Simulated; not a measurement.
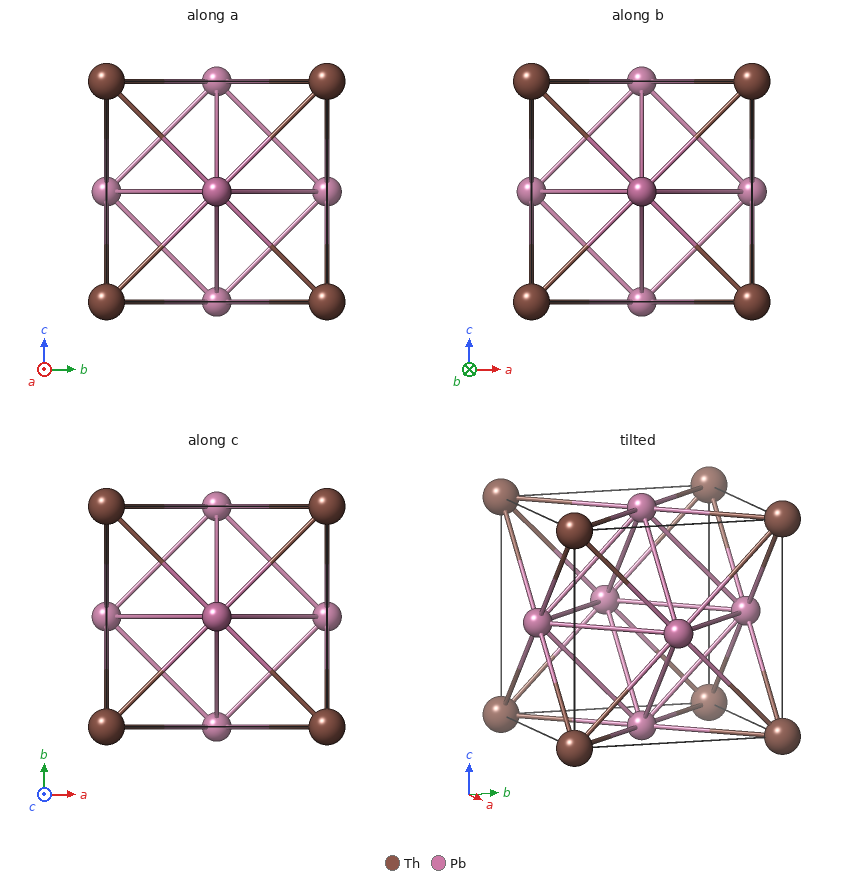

Structure drawing (ball-and-stick), viewed along the a axis, along the b axis, along the c axis and slightly off an axis. Atoms at the boundary of the conventional unit cell (the box) are drawn once for each face, edge or corner they touch.

Lattice parameters: a = 4.964 Å, b = 4.964 Å, c = 4.964 Å, α = 90.00°, β = 90.00°, γ = 90.00°.

### From the views, write a table of Wyckoff sites.

Space group Pm-3m (No. 221).
| atom | site | x | y | z |
| --- | --- | --- | --- | --- |
| Th | 1a | 0.0000 | 0.0000 | 0.0000 |
| Pb | 3c | 0.0000 | 0.5000 | 0.5000 |

The cell started as a structure type known for this compound. Earlier steps of the study may have refined or changed the cell and positions. An electronic-structure calculation with the program was run on it.

Run time: a run of the PBE single point behind this (4 atoms in its input) took 0.81 s on 4 threads of Arm Neoverse V2, with a peak memory of 0.45 GiB. The host was shared with other jobs. The program was a development build.
